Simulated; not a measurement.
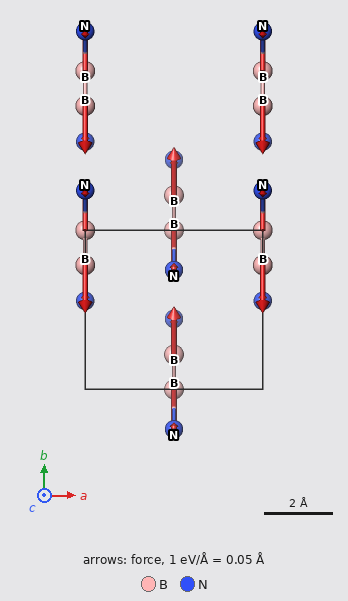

Starting geometry of solid BN (built on the random type) (coarse preliminary run) with the computed forces as red arrows. The picture is a ball-and-stick view of the cell of the calculation, repeated 1 × 2 × 1 with one cell outlined, seen along the c axis.

Case: random cell with space group Pmn2_1 (No. 31).

Theory: DFT PBE, scalar-relativistic, plane waves, PAW.

Input
```yaml
crystal:
  lattice:
    - [5.2592114471, 0.0, 0.0]
    - [0.0, 4.7157296588, 0.0]
    - [0.0, 0.0, 3.3636794777]
  atoms:
    - { symbol: B, position: [0.5, 0.2192734156, 0.4992235001] }
    - { symbol: B, position: [0.0, 0.7807265844, 0.9992235001] }
    - { symbol: B, position: [0.5, 0.0, 0.3379267862] }
    - { symbol: B, position: [0.0, 0.0, 0.8379267862] }
    - { symbol: "N", position: [0.0, 0.25, 0.1997404122] }
    - { symbol: "N", position: [0.5, 0.75, 0.6997404122] }
    - { symbol: "N", position: [0.5, 0.4434530113, 0.125] }
    - { symbol: "N", position: [0.0, 0.5565469887, 0.625] }
basis:
  ecutwfc: 420
kpoints:
  mp_grid: { grid: [4, 4, 6] }
hamiltonian:
  xc: pbe
scf:
  occupations: { method: gaussian, width: 0.1 }
  lower_state_search: "off"
output:
  forces: true
  stress: true
  eigenvalues: true
relax:
  adjacent_minimum: "off"
  f_tol: 0.04
  max_steps: 70
  cell: { stress_tol: 0.4 }
```

Command:
```bash
dft run input.yaml --threads 1 --pin off --max-ram 2560MiB --backend cpu --events-out ev --progress --plain --runs-dir out
```

### Is this structure relaxed? If not, where do the atoms go?

It isn't relaxed: the largest force vector, on B atoms, is 30.79 eV/Å. The final displacements follow the starting forces only in part (cosine between the two patterns 0.75). Over 26 accepted moves (31 points after the start) the energy falls by 33.830 eV per cell of the calculation. Largest force component: 29 eV/Å at the start, 0.0042 eV/Å at the end. Pressure: 16.34 GPa at the start and 0.10 GPa at the end. The line search rejected the trial step at point 25 of the run, counted from 0. The SCF was repeated 4 times at an unchanged geometry on a basis and grid sized afresh for the cell, which shifted the energy by 0.427 eV per cell of the calculation at most. The largest moves relative to the cell, 1.67 Å, are those of B1 and B2. B2 goes along [0 −1 1]. Largest moves by element: B 1.67 Å, N 1.39 Å. The drawn cell changes as follows: a 5.259 → 7.082 Å (+34.7 %), b 4.716 → 7.206 Å (+52.8 %), c 3.364 → 2.625 Å (−22.0 %); the volume changes by +60.5 %. Among the contacts that change: B1–B3 1.168 → 3.833 Å, B3–N6 2.449 → 1.312 Å, B1–N7 2.355 → 1.312 Å, B3–N6 (another image) 1.694 → 1.312 Å. New near contacts form: B1–N7 (2.36 → 1.31 Å), B2–N8 (2.36 → 1.31 Å), B3–N6 (2.45 → 1.31 Å), B4–N5 (2.45 → 1.31 Å). Near contacts open: B1–B3 (1.17 → 3.83 Å), B2–B4 (1.17 → 3.83 Å). The space group (tolerance 0.01 Å) goes from Pmn2_1 (No. 31) to Cmcm (No. 63). Cost: 5 min on 1 thread of Arm Neoverse V1, with other jobs on the host, peak memory 0.39 GiB.
